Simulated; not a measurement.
# MoS: geometry relaxation

MoS (Fm-3m, 2 atoms in the cell), computed with DFT PBEsol, scalar-relativistic, plane waves, PAW, no spin polarisation.

The structure was built on a prototype by a generator; it need not be a known phase. Figures and captions count atoms from 1; the log counts them from 0 in places.

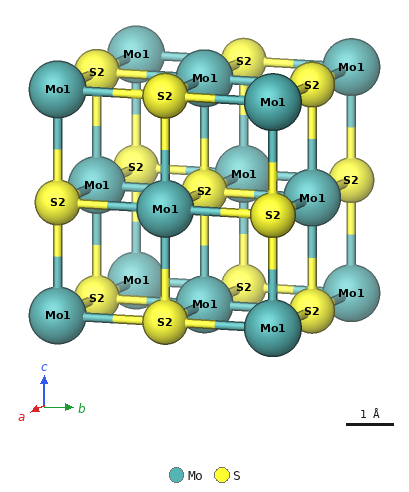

The input geometry (ball-and-stick view of the cell 4 times as large as that of the calculation, set on its symmetry axes, seen slightly off an axis; atoms are numbered from 1 in the order of the input). An atom can appear more than once, as a periodic image.

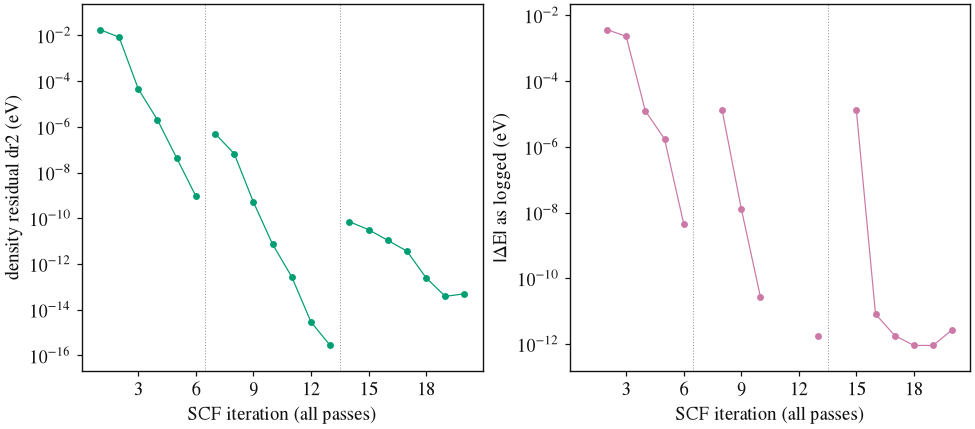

Convergence of the self-consistent field: density residual dr2 and size of the energy change against the SCF iteration. The dotted lines part the SCF passes of the relaxation: geometry steps, rejected trials and re-solves on a re-selected basis. The passes take 6, 7 and 7 iterations.

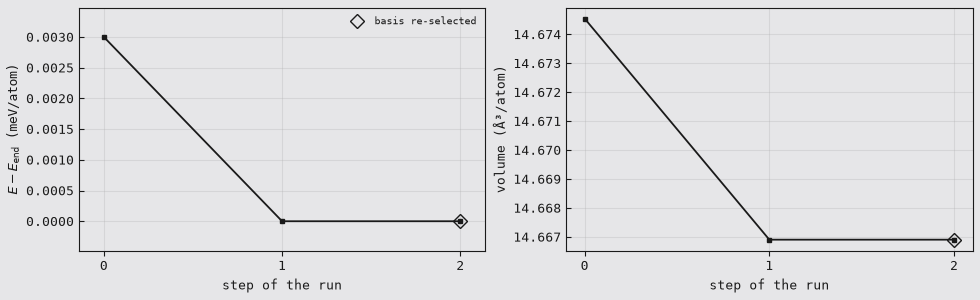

Progress of the relaxation, step by step (the first geometry is step 0 here and step 1 in the log). The energy falls by next to nothing (0.0 meV per atom) in 1 geometry step. All forces vanish by symmetry, so only the cell relaxes. The pressure goes from −0.09 to 0.01 GPa. The atoms keep their places (all moves are under 0.005 Å). The lattice vectors keep their values. The space group stays Fm-3m (No. 225). A last SCF at the same geometry on a re-selected plane-wave basis shifts the energy by next to nothing (0.0 meV per atom).

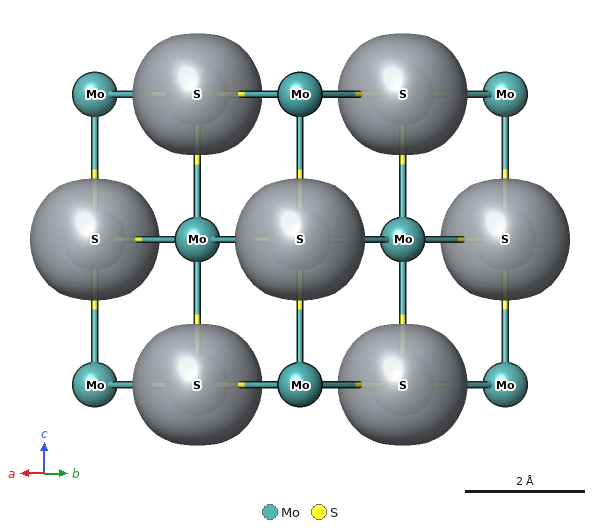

Isosurface of the ELF at 0.65 (grey), seen along [110]. Core shells and regions of very low density are left out. Sticks mark near contacts. The outline is the cell set on symmetry axes. Along the contacts the grid gives the following. Mo–S (2.45 Å): the ELF is about 0.30 at the midpoint. The plotted fields are those of the smooth pseudo-waves, so they aren't physical inside the PAW spheres.

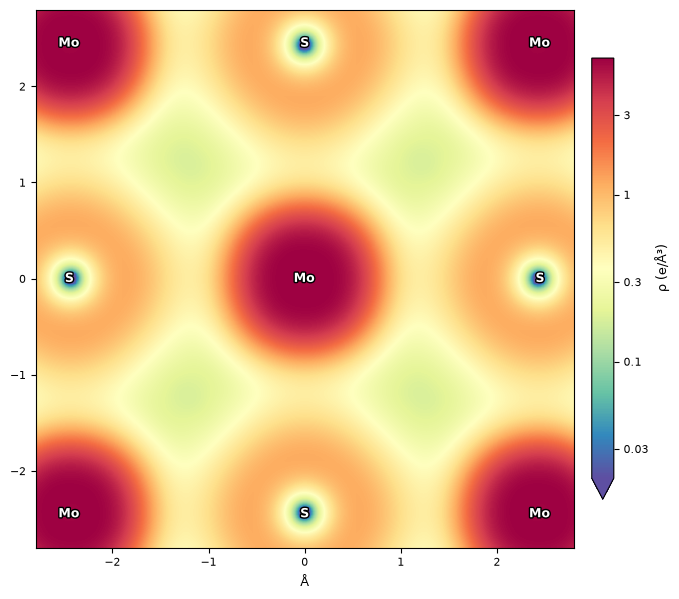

Valence electron density on the (010) plane of the conventional cell. Atoms in the plane: Mo and S. Mo–S (2.45 Å): ρ is about 0.5 e/Å³ halfway. Away from the nuclei the density in this plane falls to 0.18 e/Å³ at its lowest.

These pictures come from the run below.

The input:
```yaml
crystal:
  lattice:
    - [0.0, 2.4482445688, 2.4482445688]
    - [2.4482445688, 0.0, 2.4482445688]
    - [2.4482445688, 2.4482445688, 0.0]
  atoms:
    - { symbol: Mo, position: [0.0, 0.0, 0.0] }
    - { symbol: S, position: [0.5, 0.5, 0.5] }
basis:
  ecutwfc: 420
kpoints:
  mp_grid: { grid: [14, 14, 14] }
hamiltonian:
  xc: pbesol
scf:
  occupations: { method: gaussian, width: 0.1 }
output:
  forces: true
  stress: true
  eigenvalues: true
  write_density: true
  write_potential: true
  elf: true
  volumetric_format: npy
relax:
  adjacent_minimum: "off"
  f_tol: 0.01
  max_steps: 80
  cell: { stress_tol: 0.05 }
```

Command:
```bash
dft run input.yaml --threads 1 --pin off --max-ram 2560MiB --backend cpu --events-out ev --progress --plain --runs-dir out
```

The program's output:
```
Engine: dft, x86_64-unknown-linux-gnu
Pseudopotentials: kind: paw
Pseudopotential: Mo, paw, valence charge 14, recommended cutoff 420 eV (normal), Mo.paw
Pseudopotential: S, paw, valence charge 6, recommended cutoff 420 eV (normal), S.paw
Functional definition: PBEsol
  exchange = pbesol_x
  correlation = pbesol_c
Crystal: 2 atoms, lattice volume = 29.349 Å³
Basis set: ecut = 420 eV, 537 PW (Γ), exchange–correlation on 48×48×48 points (8 copies of the dense FFT grid, shifted against one another)
Bands: 14, of which v1, the nominal top of the filled ones, is band 10 counted from 1 (9 counted from 0)
Symmetry: 48 space group operations
Space group: Fm-3m (ITA 225), of the structure as read, at distance tolerance 3.1e-5 Å
k-points: 104 of 2744
Non-local potential: Mo, projectors of the file, l = 0: 3, l = 1: 2, l = 2: 2, l = 3: 1
Non-local potential: S, projectors of the file, l = 0: 2, l = 1: 2, l = 2: 2
PAW form: soft (Blöchl's): semilocal exchange-correlation on the pseudo side does not see the compensation charge
PAW frozen core: Mo, regenerated for the run's functional, and the local potential with it (the file was generated under x = pbe(κ = 0.804, μ = 0.2195149727645171), c = pbe(β = 0.06672455060314922))
PAW frozen core: S, regenerated for the run's functional, and the local potential with it (the file was generated under x = pbe(κ = 0.804, μ = 0.2195149727645171), c = pbe(β = 0.06672455060314922))
PAW one-centre angular grid: Mo, 590 points (default); XC on 64 Gauss nodes
PAW one-centre angular grid: S, 110 points (default); XC on 64 Gauss nodes
Initial density: superposition of atomic densities (neutral atoms: chi_scale 0, normalization atom), corrected by the library's trained network
Initial wavefunctions: pseudopotential atomic-orbital guess
Functional: x = pbesol(κ = 0.804, μ = 0.12345679012345678), c = pbesol(β = 0.046)
SCF iter   1: F=—  HF=-5782.204042 eV  |F-HF|=—  |Δ(HF+E_count)|=         —  Δρ=6.74e-3  dr2=1.80e-2  ethr=1.77e-3  ⟨swp⟩=5.0  Hψ=8277  notcnv=0
preconditioner: auto → none  [metal: Δε(μ)=0.034 eV  Ē_g=8.663 eV  σ=0.100 eV  W_gap=0.19  n_scr=8 (ndim 8)  ℏωp=23.7 eV  f_vac=0.000  D(μ)=2.55/eV (n_scr^D=26)  sad-step TF]
SCF iter   2: F=—  HF=-5782.200354 eV  |F-HF|=—  |Δ(HF+E_count)|=   3.69e-3  Δρ=4.38e-3  dr2=8.40e-3  ethr=9.02e-5  ⟨swp⟩=1.0  Hψ=2288  notcnv=0
SCF iter   3: F=—  HF=-5782.198044 eV  |F-HF|=—  |Δ(HF+E_count)|=   2.31e-3  Δρ=4.64e-4  dr2=4.55e-5  ethr=4.20e-5  ⟨swp⟩=2.1  Hψ=1911  notcnv=0
SCF iter   4: F=—  HF=-5782.198032 eV  |F-HF|=—  |Δ(HF+E_count)|=   1.24e-5  Δρ=9.55e-5  dr2=2.01e-6  ethr=2.27e-7  ⟨swp⟩=2.2  Hψ=2479  notcnv=0
iter 5 did not close the SCF: its close was put off for the readings that it lacked (scf_convergence_deferred on its scf_iter line)
SCF iter   5: F=-5782.198033 eV  HF=-5782.198033 eV  |F-HF|=2.84e-8  |Δ(HF+E_count)|=   1.75e-6  Δρ=1.40e-5  dr2=4.34e-8  ethr=1.00e-8  ⟨swp⟩=2.8  Hψ=2316  notcnv=0
SCF iter   6: F=-5782.198033 eV  HF=-5782.198033 eV  |F-HF|=5.46e-12  |Δ(HF+E_count)|=   4.61e-9  Δρ=3.00e-6  dr2=9.31e-10  ethr=2.17e-10  ⟨swp⟩=5.3  Hψ=7848  notcnv=0
SCF 1 converged in 6 iterations: F = -5782.198033 eV  dr2 = 9.31e-10
  greatest PAW one-centre occupation: 0.999 electrons in one spin orbital (limit 2), on the Mo atom at site 0 (counted from 0), in its partial waves of l = 0
relax step   1: F+E_penalty+E_count = -5782.19803343 eV  Δ(F+E_penalty+E_count) = +0.000e0 eV  max|allowed force component| = 3.090e-30 eV/Å  Δτ_max = 0.0000 Å  P = -0.093 GPa  Ω = 29.349 Å³  (6 SCF iters, dr2 threshold 1.00e-7 eV, accepted)
Crystal: 2 atoms, lattice volume = 29.334 Å³
Initial density: handed on by an earlier stage of this run
Initial wavefunctions: those handed on with the density
iter 1 solved again at ethr=2.47e-9 eV; its pass at ethr=3.10e-3 eV (dr2=4.95e-7 eV) is discarded
SCF iter   1: F=—  HF=-5782.198053 eV  |F-HF|=—  |Δ(HF+E_count)|=         —  Δρ=3.49e-5  dr2=5.10e-7  ethr=2.47e-9  ⟨swp⟩=2.0  Hψ=8942  notcnv=0
preconditioner: auto → none  [metal: Δε(μ)=0.012 eV  Ē_g=8.683 eV  σ=0.100 eV  W_gap=0.07  n_scr=8 (ndim 8)  ℏωp=23.7 eV  f_vac=0.000  D(μ)=2.56/eV (n_scr^D=26)]
SCF iter   2: F=—  HF=-5782.198039 eV  |F-HF|=—  |Δ(HF+E_count)|=   1.33e-5  Δρ=1.39e-5  dr2=6.68e-8  ethr=2.47e-9  ⟨swp⟩=1.8  Hψ=1883  notcnv=0
iter 3 did not close the SCF: its close was put off for the readings that it lacked (scf_convergence_deferred on its scf_iter line)
SCF iter   3: F=-5782.198039 eV  HF=-5782.198039 eV  |F-HF|=1.29e-10  |Δ(HF+E_count)|=   1.33e-8  Δρ=1.65e-6  dr2=5.13e-10  ethr=3.34e-10  ⟨swp⟩=2.0  Hψ=1849  notcnv=0
iter 4 did not close the SCF: its close was put off for the readings that it lacked (scf_convergence_deferred on its scf_iter line)
SCF iter   4: F=-5782.198039 eV  HF=-5782.198039 eV  |F-HF|=3.64e-12  |Δ(HF+E_count)|=  2.73e-11  Δρ=2.13e-7  dr2=7.31e-12  ethr=2.57e-12  ⟨swp⟩=2.4  Hψ=2111  notcnv=0
iter 5 did not close the SCF: its close was put off for the readings that it lacked (scf_convergence_deferred on its scf_iter line)
SCF iter   5: F=-5782.198039 eV  HF=-5782.198039 eV  |F-HF|=9.09e-13  |Δ(HF+E_count)|=    0.00e0  Δρ=6.49e-8  dr2=2.72e-13  ethr=1.00e-12  ⟨swp⟩=1.0  Hψ=1456  notcnv=0
iter 6 did not close the SCF: its close was put off for the readings that it lacked (scf_convergence_deferred on its scf_iter line)
SCF iter   6: F=-5782.198039 eV  HF=-5782.198039 eV  |F-HF|=9.09e-13  |Δ(HF+E_count)|=    0.00e0  Δρ=6.04e-9  dr2=2.93e-15  ethr=1.00e-12  ⟨swp⟩=1.0  Hψ=1456  notcnv=0
SCF iter   7: F=-5782.198039 eV  HF=-5782.198039 eV  |F-HF|=0.00e0  |Δ(HF+E_count)|=  1.82e-12  Δρ=1.15e-9  dr2=2.74e-16  ethr=1.00e-12  ⟨swp⟩=2.2  Hψ=4417  notcnv=0
SCF 2 converged in 7 iterations: F = -5782.198039 eV  dr2 = 2.74e-16
relax step   2: F+E_penalty+E_count = -5782.19803938 eV  Δ(F+E_penalty+E_count) = -5.952e-6 eV  max|allowed force component| = 1.397e-30 eV/Å  Δτ_max = 0.0000 Å  P = +0.008 GPa  Ω = 29.334 Å³  energy of the carried Pulay correction = +1.886e-6 eV  (7 SCF iters, accepted)
Initial wavefunctions: pseudopotential atomic-orbital guess (no wavefunctions were taken with the density)
iter 1 solved again at ethr=4.76e-8 eV; its pass at ethr=3.10e-3 eV (dr2=9.53e-6 eV) is discarded
SCF iter   1: F=—  HF=-5782.198052 eV  |F-HF|=—  |Δ(HF+E_count)|=         —  Δρ=5.53e-7  dr2=7.11e-11  ethr=4.76e-8  ⟨swp⟩=3.0  Hψ=12612  notcnv=0
eigensolver tolerance schedule: the retry pair's looser diagonalisation over-reported the residual by 134009.73 of it (diagonalisation noise at an unbounded share of the residual, at the tolerance the schedule requests for it); recorded, not acted on — ethr = c·dr2/N_el stays at c = 1.0e-1
preconditioner: auto → none  [metal: Δε(μ)=0.013 eV  Ē_g=8.682 eV  σ=0.100 eV  W_gap=0.07  n_scr=8 (ndim 8)  ℏωp=23.7 eV  f_vac=0.000  D(μ)=2.56/eV (n_scr^D=26)]
SCF iter   2: F=—  HF=-5782.198039 eV  |F-HF|=—  |Δ(HF+E_count)|=   1.31e-5  Δρ=3.52e-7  dr2=3.19e-11  ethr=1.00e-12  ⟨swp⟩=3.0  Hψ=2939  notcnv=0
iter 3 did not close the SCF: its close was put off for the readings that it lacked (scf_convergence_deferred on its scf_iter line)
SCF iter   3: F=-5782.198039 eV  HF=-5782.198039 eV  |F-HF|=7.28e-12  |Δ(HF+E_count)|=  8.19e-12  Δρ=2.16e-7  dr2=1.09e-11  ethr=1.00e-12  ⟨swp⟩=1.0  Hψ=1456  notcnv=0
iter 4 did not close the SCF: its close was put off for the readings that it lacked (scf_convergence_deferred on its scf_iter line)
SCF iter   4: F=-5782.198039 eV  HF=-5782.198039 eV  |F-HF|=1.82e-12  |Δ(HF+E_count)|=  1.82e-12  Δρ=1.28e-7  dr2=3.67e-12  ethr=1.00e-12  ⟨swp⟩=1.0  Hψ=1456  notcnv=0
iter 5 did not close the SCF: its close was put off for the readings that it lacked (scf_convergence_deferred on its scf_iter line)
SCF iter   5: F=-5782.198039 eV  HF=-5782.198039 eV  |F-HF|=9.09e-13  |Δ(HF+E_count)|=  9.09e-13  Δρ=3.53e-8  dr2=2.51e-13  ethr=1.00e-12  ⟨swp⟩=1.0  Hψ=1456  notcnv=0
iter 6 did not close the SCF: its close was put off for the readings that it lacked (scf_convergence_deferred on its scf_iter line)
SCF iter   6: F=-5782.198039 eV  HF=-5782.198039 eV  |F-HF|=3.64e-12  |Δ(HF+E_count)|=  9.09e-13  Δρ=1.22e-8  dr2=3.84e-14  ethr=1.00e-12  ⟨swp⟩=1.0  Hψ=1456  notcnv=0
SCF iter   7: F=-5782.198039 eV  HF=-5782.198039 eV  |F-HF|=0.00e0  |Δ(HF+E_count)|=  2.73e-12  Δρ=1.48e-8  dr2=4.97e-14  ethr=1.00e-12  ⟨swp⟩=2.0  Hψ=4047  notcnv=0
SCF 3 converged in 7 iterations: F = -5782.198039 eV  dr2 = 4.97e-14
relax step   3: F+E_penalty+E_count = -5782.19803906 eV  Δ(F+E_penalty+E_count) = +3.166e-7 eV  max|allowed force component| = 1.413e-30 eV/Å  Δτ_max = 0.0000 Å  P = +0.008 GPa  Ω = 29.334 Å³  stress off target by 7.69e-3 GPa  SCF on the basis re-selected at this cell (its energy is not comparable with the rows above)  (7 SCF iters)
basis re-selected at this cell: Δ(F+E_penalty+E_count) = +3.166e-7 eV, ΔP = -0.000 GPa vs the last step (what re-selecting the basis moved, of the pressure what is left beyond the Pulay correction that the steps carried, after the strain that the cell walked since its last selection, with what the two solves' SCF thresholds leave and, on support functions, any second-order correction that the steps lacked; it is no measure of the basis error at this ecutwfc). This SCF's stress stands 7.69e-3 GPa from its target on what of the cell is left free (relax.cell.stress_tol is 5.00e-2 GPa) and its largest allowed force component is 1.41e-30 eV/Å (relax.f_tol is 1.00e-2 eV/Å): within both
SCF converged after 7 iterations
Free energy (F): -5782.198039 eV
Harris-Foulkes:  -5782.198039 eV  (|F-HF|=0.00e0)
Internal energy: -5782.185217 eV  (E = F + TS)
E sigma→0 (E₀):  -5782.191628 eV
Entropy (-TS):   -0.012822 eV (-6.411 meV/atom)
Fermi energy:    17.392202 eV
--- Per-component energies (eV) ---
  E_band       = -61.479943
  E_kinetic    = 555.376860
  E_local      = -1017.786324  (includes V_loc(G=0)·N_el)
  E_nonlocal   = 174.986337
  E_hartree    = 347.686094
  E_xc         = -280.175049
  E_vxc        = -318.141649  (∫ρ·V_xc dr)
  E_paw        = -3728.979881  (= ΣΔE_a)
  E_vpaw       = -151.287401  (= ΣTr[D̂ρ^β])
  E_aug_tail   = 0.000044  (compensation charges beyond the density's cutoff)
  E_ewald      = -1833.564546
  E_core_change = 0.271249  (= ΣΔE_core)
  E_smearing   = -0.012822  (= −TS)
  E_closure    = -0.000000  (closes the sum)
  Σ components = -5782.198039   (vs F -5782.198039, Δ=0.00e0)
--- Forces (eV/Å), atoms counted from 1 ---
  atom   1  Mo    -0.00000000     0.00000000    -0.00000000
  atom   2  S      0.00000000    -0.00000000     0.00000000
  max |Σ_I F_I| component: 8.55e-31 eV/Å
--- Stress (GPa, compression-positive) ---
        0.007695      -0.000000      -0.000000
       -0.000000       0.007695      -0.000000
       -0.000000      -0.000000       0.007695
  P = ⅓ Tr σ = 0.0077 GPa (0.077 kbar)
--- Band table (eV; the first three rows and the last of 104) ---
  k-point 0: bands = ["-43.9877", "-18.0852", "-18.0852", "-18.0852", "0.8419", "14.4384", "14.4384", "14.4384", "14.8215", "14.8215", "14.8215", "15.2699", "15.2699", "21.1406"]
  k-point 1: bands = ["-43.9867", "-18.0979", "-18.0865", "-18.0865", "0.9222", "13.6673", "13.7342", "13.7342", "14.9603", "14.9603", "15.3191", "16.0423", "16.0423", "21.4672"]
  k-point 2: bands = ["-43.9839", "-18.1333", "-18.0902", "-18.0902", "1.1554", "12.5597", "12.8852", "12.8852", "15.2284", "15.2284", "15.7543", "17.2329", "17.2329", "22.2635"]
  k-point 103: bands = ["-43.9609", "-18.2462", "-18.2184", "-18.1765", "2.5228", "10.7705", "10.8698", "11.0473", "16.1766", "17.1717", "18.0616", "18.1961", "18.7799", "24.9783"]
--- Relaxed structure (2 steps of the walk, 2 accepted, 1 SCFs on fresh bases) ---
  F+E_penalty+E_count = -5782.19803906 eV   max|allowed force component| = 1.413e-30 eV/Å   (the final SCF, on the basis selected at the relaxed cell)
  cell:  # Å, volume = 29.3338 Å³
    - [-2.8661467685037693e-35, 2.447820428054306, 2.447820428054306]
    - [2.447820428054306, -4.4584505287836404e-35, 2.447820428054306]
    - [2.447820428054306, 2.447820428054306, -7.643058049343385e-35]
  atoms:
    - { symbol: Mo, position: [8.962569138304858e-38, -1.5364404237094043e-37, -7.682202118547023e-38] }
    - { symbol: S, position: [0.5, 0.5, 0.5] }
```

Trajectory as extended XYZ (Å, eV, eV/Å), 3 frames, from step=1 to step=3:
```
2
Lattice="0.0000 2.4482 2.4482 2.4482 0.0000 2.4482 2.4482 2.4482 0.0000" Properties=species:S:1:pos:R:3:forces:R:3 step=1 energy=-5782.19803 pressure_GPa=-0.09
Mo    0.0000    0.0000    0.0000    0.0000   0.0000   0.0000
S     2.4482    2.4482    2.4482    0.0000   0.0000   0.0000
2
Lattice="0.0000 2.4478 2.4478 2.4478 0.0000 2.4478 2.4478 2.4478 0.0000" Properties=species:S:1:pos:R:3:forces:R:3 step=2 energy=-5782.19804 pressure_GPa=0.01
Mo    0.0000    0.0000    0.0000    0.0000   0.0000   0.0000
S     2.4478    2.4478    2.4478    0.0000   0.0000   0.0000
2
Lattice="0.0000 2.4478 2.4478 2.4478 0.0000 2.4478 2.4478 2.4478 0.0000" Properties=species:S:1:pos:R:3:forces:R:3 step=3 energy=-5782.19804 pressure_GPa=0.01
Mo    0.0000    0.0000    0.0000    0.0000   0.0000   0.0000
S     2.4478    2.4478    2.4478    0.0000   0.0000   0.0000
```

Results in brief:

| quantity | value |
| --- | --- |
| outcome | converged |
| space group (tolerance 0.01 Å) | Fm-3m (225) |
| electrons treated | 20 |
| free energy | −5782.1980 eV |
| Fermi energy | 17.392 eV |
| gap on the k-point mesh | none (metallic) |
| pressure | 0.01 GPa |
| final volume | 29.33 Å³ |
| largest force (length of the vector) at the end | under 0.001 eV/Å |
| final cell | a = 3.462 Å, b = 3.462 Å, c = 3.462 Å, α = 60.00°, β = 60.00°, γ = 60.00° |
| hardware | 1 thread of Intel Xeon @ 2.50GHz (Skylake/Cascade Lake), 32 GiB of memory available, shared host |
| wall time | 9.1 s |
| peak memory | 0.38 GiB |
